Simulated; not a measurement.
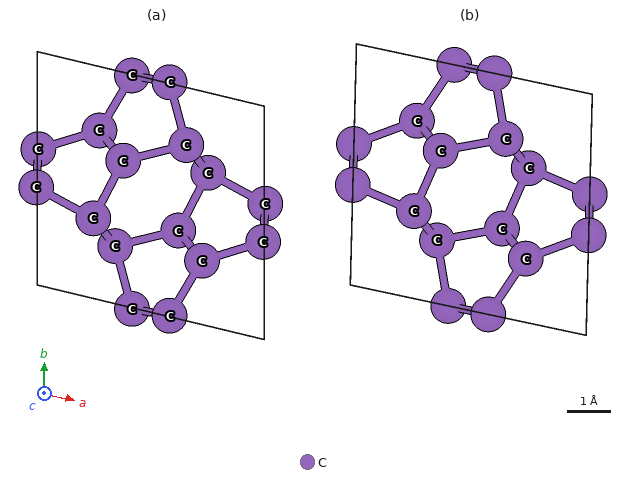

The structure of a crystal of C (a generated structure, set up in Cmcm) (coarse preliminary run) before (left) and after (right) a relaxation, at one scale.

A ball-and-stick model of the cell of the calculation, seen along the c axis.

Level of theory: DFT PBE, scalar-relativistic, plane waves, PAW. Settings: plane-wave cutoff 420 eV; k-point mesh 4 × 4 × 6; occupations gaussian; smearing width 0.1 eV; no spin polarisation; cell and atoms relaxed; force threshold 0.04 eV/Å; at most 70 steps.

Question: What changed between the two?

Answer: The largest moves relative to the cell, 0.11 Å, are those of C atoms. The volume changes by +8.1 %, with a = b 5.448 → 5.629 Å (+3.3 %), c 2.519 → 2.522 Å (+0.1 %), γ 103.5° → 100.6°. Near-neighbour distances that change, for instance: C–C 1.491 → 1.568 Å, C–C 1.544 → 1.583 Å, C–C 1.517 → 1.552 Å, C–C 1.505 → 1.532 Å. Bond angles that change, for instance: C–C–C 131.3° → 124.1°, C–C–C 137.7° → 144.1°, C–C–C 109.4° → 105.6°. The space group stays Cmcm (No. 63). Over 5 accepted moves (8 points after the start) the energy falls by 1.060 eV per cell of the calculation. The largest force component goes from 1.6 to 0.0046 eV/Å. The pressure goes from 30.24 to 0.07 GPa. The line search rejected the trial step at point 4 of the run, counted from 0. The SCF was repeated twice at an unchanged geometry on a basis and grid sized afresh for the cell, which shifted the energy by 47.4 meV per cell of the calculation at most.

Cost: the PBE cell relaxation behind this (12 atoms in its input) took 41 s of wall time on one thread of Arm Neoverse V2, with a peak memory of 0.35 GiB. The command was `dft run input.yaml --threads 1 --pin off --max-ram 2560MiB --backend cpu --events-out ev --progress --plain --runs-dir out`. The host was shared, and the program was a development build.
